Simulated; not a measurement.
# Geometry relaxation of AlIn2N3 (part 2 of 2)

The same run, continued: AlIn2N3 (I-4m2, 6 atoms in the cell); DFT PBE, scalar-relativistic, plane waves, PAW, no spin polarisation; cutoff 420 eV, 14×14×14 k-mesh, Gaussian smearing of 0.02 eV. The structure was made by a generator, so it may or may not be a known phase.

Geometry of the input (Å; fractional positions):
```
-1.7009  1.7009  7.2789
1.7009  -1.7009  7.2789
1.7009  1.7009  -7.2789
Al 0.0000  0.0000  0.0000
In 0.6586  0.6586  0.0000
In 0.3414  0.3414  0.0000
N  0.5657  0.0657  0.5000
N  0.2500  0.7500  0.5000
N  0.9343  0.4343  0.5000
```

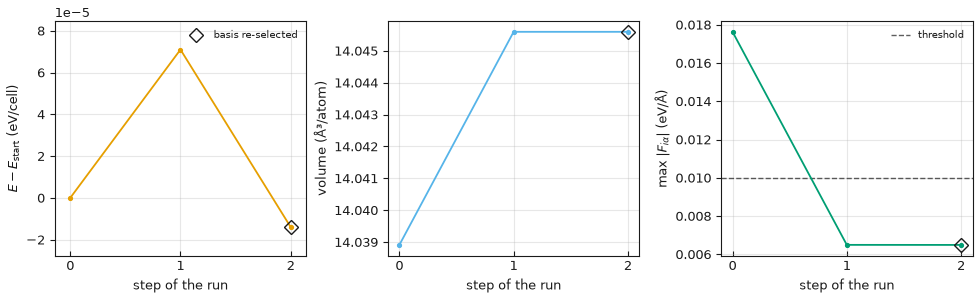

*Progress of the relaxation, step by step (the first geometry is step 0 here and step 1 in the log).*

No atom moves by more than 0.005 Å relative to the cell. The space group stays I-4m2 (No. 119). The energy rises by 0.1 meV per cell of the calculation in 1 geometry step. The largest force component goes from 0.018 to 0.0065 eV/Å. Pressure: 0.06 GPa at the start and −0.01 GPa at the end. A last SCF at the same geometry on a re-selected plane-wave basis shifts the energy by −0.1 meV per cell of the calculation.

```
basis re-selected at this cell: Δ(F+E_penalty+E_count) = -8.458e-5 eV, ΔP = +0.002 GPa vs the last step (what re-selecting the basis moved, of the pressure what is left beyond the Pulay correction that the steps carried, after the strain that the cell walked since its last selection, with what the two solves' SCF thresholds leave and, on support functions, any second-order correction that the steps lacked; it is no measure of the basis error at this ecutwfc). This SCF's stress stands 1.74e-2 GPa from its target on what of the cell is left free (relax.cell.stress_tol is 5.00e-2 GPa) and its largest allowed force component is 6.49e-3 eV/Å (relax.f_tol is 1.00e-2 eV/Å): within both
SCF converged after 7 iterations
Free energy (F): -12887.057446 eV
Harris-Foulkes:  -12887.057446 eV  (|F-HF|=7.28e-12)
Internal energy: -12887.057446 eV  (E = F + TS)
E sigma→0 (E₀):  -12887.057446 eV
Fermi energy:    9.021463 eV
--- Per-component energies (eV) ---
  E_band       = -1.527781
  E_kinetic    = 902.369741
  E_local      = -2973.185947  (includes V_loc(G=0)·N_el)
  E_nonlocal   = 884.608561
  E_hartree    = 1158.173430
  E_xc         = -649.499973
  E_vxc        = -455.729871  (∫ρ·V_xc dr)
  E_paw        = -9164.393924  (= ΣΔE_a)
  E_vpaw       = -675.937446  (= ΣTr[D̂ρ^β])
  E_aug_tail   = 0.000321  (compensation charges beyond the density's cutoff)
  E_ewald      = -3045.129654
  E_smearing   = -0.000000  (= −TS)
  E_closure    = -0.000000  (closes the sum)
  Σ components = -12887.057446   (vs F -12887.057446, Δ=0.00e0)
--- Forces (eV/Å), atoms counted from 1 ---
  atom   1  Al    -0.00000000    -0.00000000     0.00000000
  atom   2  In     0.00000000     0.00000000     0.00649110
  atom   3  In    -0.00000000     0.00000000    -0.00649110
  atom   4  N      0.00000000    -0.00000000    -0.00198164
  atom   5  N      0.00000000     0.00000000    -0.00000000
  atom   6  N      0.00000000     0.00000000     0.00198164
  max |Σ_I F_I| component: 2.78e-17 eV/Å
--- Stress (GPa, compression-positive) ---
       -0.011394       0.000000       0.000000
        0.000000      -0.011394       0.000000
        0.000000       0.000000      -0.017372
  P = ⅓ Tr σ = -0.0134 GPa (-0.134 kbar)
--- Band table (eV; the first three rows and the last of 244) ---
  k-point 0: bands = ["-5.9831", "-5.8395", "-5.2617", "-4.4080", "-4.4080", "-4.3374", "-4.2412", "-4.2412", "-4.2365", "-4.1537", "-4.1189", "-3.6554", "-3.2492", "3.9859", "5.1516", "6.4313", "6.4313", "7.4331", "7.4331", "8.2013", "8.8108", "8.8108", "9.2315", "12.5676", "12.8455", "15.0458", "15.5832", "17.9805"]
  k-point 1: bands = ["-5.9474", "-5.8334", "-5.2660", "-4.4151", "-4.3866", "-4.3413", "-4.2823", "-4.2489", "-4.2127", "-4.1602", "-4.1295", "-3.5588", "-3.1403", "3.8971", "5.0512", "6.3252", "6.4274", "7.2853", "7.3771", "8.0684", "8.1613", "8.7079", "10.0304", "12.9244", "12.9662", "15.0405", "15.7709", "17.6300"]
  k-point 2: bands = ["-5.8833", "-5.7948", "-5.2827", "-4.4210", "-4.3616", "-4.3565", "-4.3121", "-4.2337", "-4.1834", "-4.1594", "-4.1258", "-3.3331", "-2.8766", "3.7165", "4.7722", "6.0038", "6.3014", "6.8407", "7.3318", "7.4640", "7.9860", "8.4419", "10.9574", "13.3325", "13.7930", "14.9847", "16.0908", "17.1529"]
  k-point 243: bands = ["-5.9566", "-5.8544", "-5.0784", "-4.4145", "-4.4145", "-4.3557", "-4.3356", "-4.2341", "-4.2341", "-4.2288", "-4.1535", "-4.1191", "-2.6648", "3.6141", "5.7368", "6.2662", "6.2662", "7.1504", "7.9457", "7.9457", "8.4442", "8.4442", "10.7513", "11.5941", "12.6051", "15.2497", "17.0334", "17.1325"]
--- Relaxed structure (2 steps of the walk, 2 accepted, 1 SCFs on fresh bases) ---
  F+E_penalty+E_count = -12887.05744576 eV   max|allowed force component| = 6.491e-3 eV/Å   (the final SCF, on the basis selected at the relaxed cell)
  cell:  # Å, volume = 84.2736 Å³
    - [-1.7008313248679392, 1.7008313248679392, 7.282979888670039]
    - [1.7008313248679392, -1.7008313248679392, 7.282979888670039]
    - [1.7008313248679392, 1.7008313248679392, -7.282979888670039]
  atoms:
    - { symbol: Al, position: [-1.4408962131822926e-35, -3.740882569480204e-35, -2.535882392841287e-35] }
    - { symbol: In, position: [0.6584739077546812, 0.6584739077546812, -1.938606934549334e-34] }
    - { symbol: In, position: [0.34152609224531877, 0.34152609224531877, -2.1695421029010257e-34] }
    - { symbol: N, position: [0.565693757049037, 0.06569375704903702, 0.5] }
    - { symbol: N, position: [0.25, 0.7499999999999999, 0.5] }
    - { symbol: N, position: [0.9343062429509629, 0.4343062429509629, 0.5] }
```

Trajectory as extended XYZ (Å, eV, eV/Å), 3 frames, from step=1 to step=3:
```
6
Lattice="-1.7009 1.7009 7.2789 1.7009 -1.7009 7.2789 1.7009 1.7009 -7.2789" Properties=species:S:1:pos:R:3:forces:R:3 step=1 energy=-12887.05743 pressure_GPa=0.06
Al    0.0000    0.0000    0.0000    0.0000   0.0000   0.0000
In    0.0000    0.0000    9.5872    0.0000   0.0000  -0.0176
In    0.0000    0.0000    4.9706    0.0000   0.0000   0.0176
N     0.0000    1.7009    0.9570    0.0000   0.0000  -0.0040
N     1.7009    0.0000    3.6395    0.0000   0.0000   0.0000
N     0.0000    1.7009    6.3219    0.0000   0.0000   0.0040
6
Lattice="-1.7008 1.7008 7.2830 1.7008 -1.7008 7.2830 1.7008 1.7008 -7.2830" Properties=species:S:1:pos:R:3:forces:R:3 step=2 energy=-12887.05736 pressure_GPa=-0.02
Al    0.0000    0.0000    0.0000    0.0000   0.0000   0.0000
In    0.0000    0.0000    9.5913    0.0000   0.0000   0.0065
In    0.0000    0.0000    4.9747    0.0000   0.0000  -0.0065
N     0.0000    1.7008    0.9569    0.0000   0.0000  -0.0020
N     1.7008    0.0000    3.6415    0.0000   0.0000   0.0000
N     0.0000    1.7008    6.3261    0.0000   0.0000   0.0020
6
Lattice="-1.7008 1.7008 7.2830 1.7008 -1.7008 7.2830 1.7008 1.7008 -7.2830" Properties=species:S:1:pos:R:3:forces:R:3 step=3 energy=-12887.05745 pressure_GPa=-0.01
Al    0.0000    0.0000    0.0000    0.0000   0.0000   0.0000
In    0.0000    0.0000    9.5913    0.0000   0.0000   0.0065
In    0.0000    0.0000    4.9747    0.0000   0.0000  -0.0065
N     0.0000    1.7008    0.9569    0.0000   0.0000  -0.0020
N     1.7008    0.0000    3.6415    0.0000   0.0000   0.0000
N     0.0000    1.7008    6.3261    0.0000   0.0000   0.0020
```

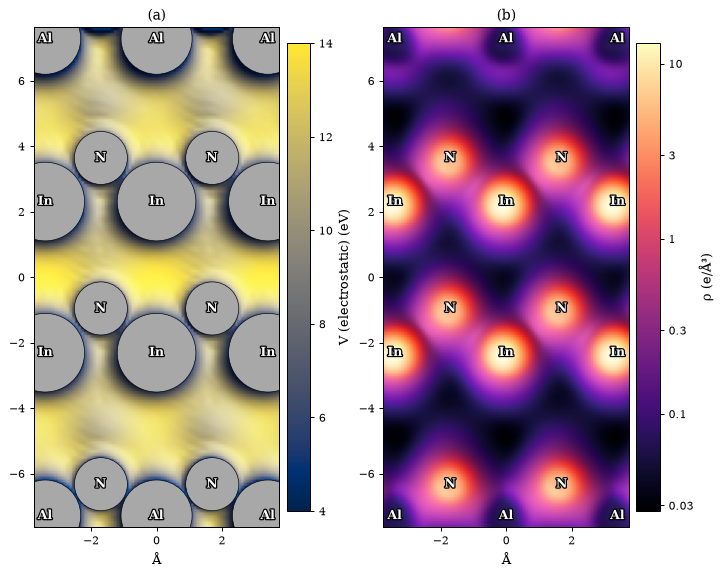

*(a) electrostatic potential (local pseudopotential plus Hartree) felt by an electron; (b) valence pseudo-density on the (100) plane of the conventional cell. Grey discs, where drawn, cover atomic cores.*

Atoms in the plane: Al, In and N. Al–N (1.95 Å): ρ is about 0.62 e/Å³ halfway. In–N (2.16 Å): ρ at the midpoint is about 0.58 e/Å³. Away from the nuclei the density in this plane falls to 0.03 e/Å³ at its lowest. Outside the cores the potential energy rises away from the atoms and is highest about 1.9 Å from the nearest atoms; outside the discs it spans about 10 eV, and its zero is arbitrary. The fields are those of the smooth PAW valence density.

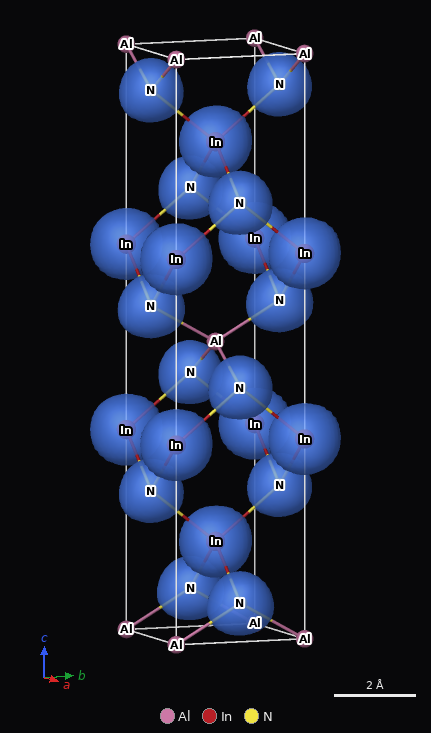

*Isosurface of the valence charge density (pseudo) at 0.8 e/Å³ (blue), seen slightly off an axis. Sticks mark near contacts. The outline is the cell set on symmetry axes.*

At this value the density breaks into separate islands; it holds about 65 % of the electrons treated as valence (semicore included). It is pinched off along the Al–N (1.95 Å) and In–N (2.16 Å) contacts. On the grid the lowest density along these lines, outside the cores, is 0.51 e/Å³ (Al–N, 1.95 Å) and 0.58 e/Å³ (In–N, 2.16 Å).

Time and hardware: the PBE cell relaxation behind this (6 atoms in its input) took 6.6 min of wall time on one thread of Intel Xeon at 2.5 GHz (Skylake/Cascade Lake), with a peak memory of 0.75 GiB. Launch command: `dft run input.yaml --threads 1 --pin off --max-ram 2560MiB --backend cpu --events-out ev --progress --plain --runs-dir out`. The host was shared with other jobs. The program was a development build.
